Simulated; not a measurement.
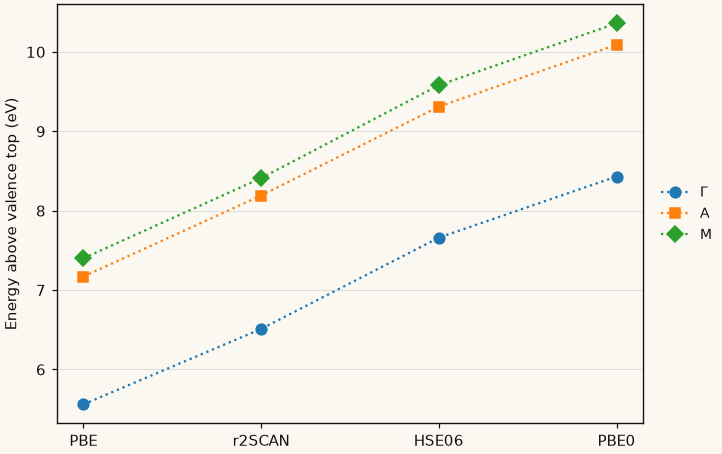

Lowest conduction level at each named k point, counted from the valence-band top at Γ, by several methods on one cell of rutile-type SiO2, space group P4_2/mnm (No. 136), 6 atoms in the cell, relaxed with r2SCAN; a = 4.185 Å, c = 2.669 Å (tetragonal axes). All runs are without spin-orbit coupling and carry no moments. The cell is at 10 GPa in PBE.

Does HSE06 shift these levels rigidly from PBE?

The shifts are +2.10 eV at Γ, +2.14 eV at A and +2.18 eV at M, and at points that aren't plotted +2.30 eV (Z), +2.18 eV (X) and +2.21 eV (R): over the named points that both runs hold, a spread of 0.20 eV on a mean of 2.19 eV, so one shift describes them only roughly.

How do the methods rank at Γ?

From low to high: PBE 5.56, r2SCAN 6.51, HSE06 7.66, PBE0 8.43 eV.

Do the methods agree on which of these conduction levels is lowest?

Yes: all put it at Γ.

| method | program | Γ (eV) | A (eV) | M (eV) |
| --- | --- | --- | --- | --- |
| PBE | unnamed code | 5.56 | 7.17 | 7.40 |
| r2SCAN | unnamed code | 6.51 | 8.19 | 8.41 |
| HSE06 | unnamed code | 7.66 | 9.31 | 9.58 |
| PBE0 | unnamed code | 8.43 | 10.09 | 10.36 |

Settings. PBE: built-in PAW set, 6×6×10 k mesh, 420 eV cutoff, Fermi-Dirac smearing of 0.02 eV. r2SCAN: built-in PAW set, 6×6×10 k mesh, 500 eV cutoff, fixed occupations. HSE06: built-in PAW set, 4×4×6 k mesh, 420 eV cutoff, fixed occupations. PBE0: built-in PAW set, 4×4×6 k mesh, 420 eV cutoff, fixed occupations.

These are four of the 7 methods that were run on this cell. The usual form of SiO2 is α-quartz. r2SCAN, HSE06 and PBE0: the PAW data sets were made with another functional. LDA, GGA and most meta-GGA functionals understate gaps.

Wall times with 6 atoms in the input: PBE band structure, 2.5 s on 2 threads; r2SCAN single point, 3.9 s on 2 threads; HSE06 single point, 2 min on one NVIDIA H100 GPU, with 2 threads; PBE0 single point, 2.7 min on one NVIDIA H100 GPU, with 2 threads. They ran on 2 threads of AMD EPYC 7R13 (Zen 3), plus one NVIDIA H100 GPU for 2 of the runs. The times give a sense of scale, and aren't a controlled comparison. The hosts were shared, so the times are rough. The program was a development build.
